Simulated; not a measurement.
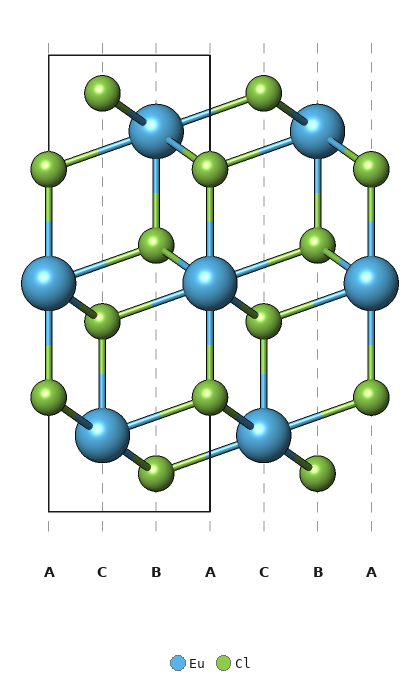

The picture looks along a close-packed row of the hexagonal mesh; [111] points upwards. The dashed lines mark the three columns A (0, 0), B (1/3, 2/3) and C (2/3, 1/3). The box is the hexagonal cell of the face-centred cubic lattice. The sequence starts with the first layer at or above the cell's origin.

EuCl2 (space group Fm-3m, No. 225). Coordinates: the end point of a relaxation with DFT PBE, scalar-relativistic, plane waves, PAW; the starting structure was generated, so it need not be a known form of this composition.

Question: List the layers of one repeat.

Answer: Cl(B) – Eu(C) – Cl(A) – Cl(C) – Eu(A) – Cl(B) – Cl(A) – Eu(B) – Cl(C) (nine layers in 12.11 Å).

Heights of the layers:

| layer | atoms (column) | height (Å) | to next (Å) |
| --- | --- | --- | --- |
| 1 | Cl(B) | 1.01 | 1.01 |
| 2 | Eu(C) | 2.02 | 1.01 |
| 3 | Cl(A) | 3.03 | 2.02 |
| 4 | Cl(C) | 5.05 | 1.01 |
| 5 | Eu(A) | 6.05 | 1.01 |
| 6 | Cl(B) | 7.06 | 2.02 |
| 7 | Cl(A) | 9.08 | 1.01 |
| 8 | Eu(B) | 10.09 | 1.01 |
| 9 | Cl(C) | 11.10 | 2.02 |

The PBE cell relaxation behind this (3 atoms in its input) took 21 s on one thread of Arm Neoverse V1, with a peak memory of 0.43 GiB. The command was `dft run input.yaml --threads 1 --pin off --max-ram 2048MiB --backend cpu --events-out ev --progress --plain --runs-dir out`. The host was shared with other jobs. The program was a development build.
